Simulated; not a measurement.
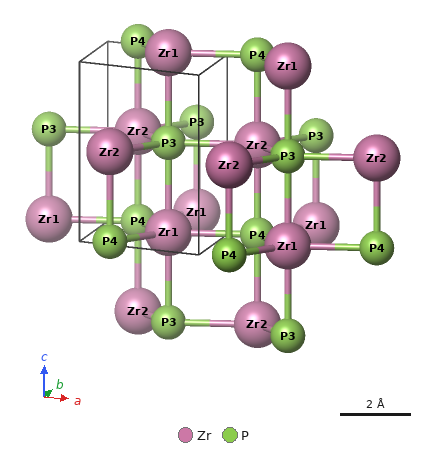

Starting structure of solid ZrP (built on the wurtzite type). Style: ball-and-stick. Shown: the cell of the calculation, repeated 2 × 1 × 1 with one cell outlined, slightly off an axis.

Level of theory: DFT PBE, scalar-relativistic, plane waves, PAW.

The input:
```yaml
crystal:
  lattice:
    - [4.4786597796, 0.0, 0.0]
    - [-2.2393298898, 3.878633144, 0.0]
    - [0.0, 0.0, 5.182457289]
  atoms:
    - { symbol: Zr, position: [0.6666666667, 0.3333333333, 0.0626014485] }
    - { symbol: Zr, position: [0.3333333333, 0.6666666667, 0.5626014485] }
    - { symbol: P, position: [0.6666666667, 0.3333333333, 0.5625985515] }
    - { symbol: P, position: [0.3333333333, 0.6666666667, 0.0625985515] }
basis:
  ecutwfc: 420
  ecutrho_ratio: 4
kpoints:
  mp_grid: { grid: [10, 10, 8] }
hamiltonian:
  xc: pbe
scf:
  occupations: { method: gaussian, width: 0.05 }
output:
  forces: true
  stress: true
  eigenvalues: true
relax:
  f_tol: 0.01
  max_steps: 30
  cell: { stress_tol: 0.04 }
```

Launched with:
```bash
dft run input.yaml --threads 2 --pin off --max-ram 2662MiB --backend cpu --events-out ev --progress --plain --runs-dir out
```

Predict the outcome.

After 2 accepted moves (3 points after the start) the energy has fallen by 2.4 meV per cell of the calculation. All forces vanish by symmetry, so only the cell relaxes. The pressure goes from 0.09 to 0.00 GPa. At 1 point the geometry stayed and the basis and grid were re-selected for the new cell (energy shift of less than 0.05 meV per cell of the calculation at most each time). No atom moves by more than 0.005 Å relative to the cell. The drawn cell changes at constant volume: a = b 4.479 → 4.468 Å (−0.2 %), c 5.182 → 5.206 Å (+0.5 %). Among the contacts that change: Zr1–P3 2.591 → 2.603 Å, Zr1–P4 2.586 → 2.580 Å. The space group stays P6_3/mmc (No. 194). Cost: 18 s on 2 threads of Arm Neoverse V2, on a shared host, peak memory 0.42 GiB.

The structure at the end:

```
Zr P
1.0
     4.46825    0.00000    0.00000
    -2.23413    3.86962    0.00000
     0.00000    0.00000    5.20611
Zr P
2 2
Direct
  0.66667 0.33333 0.06260
  0.33333 0.66667 0.56260
  0.66667 0.33333 0.56260
  0.33333 0.66667 0.06260
```
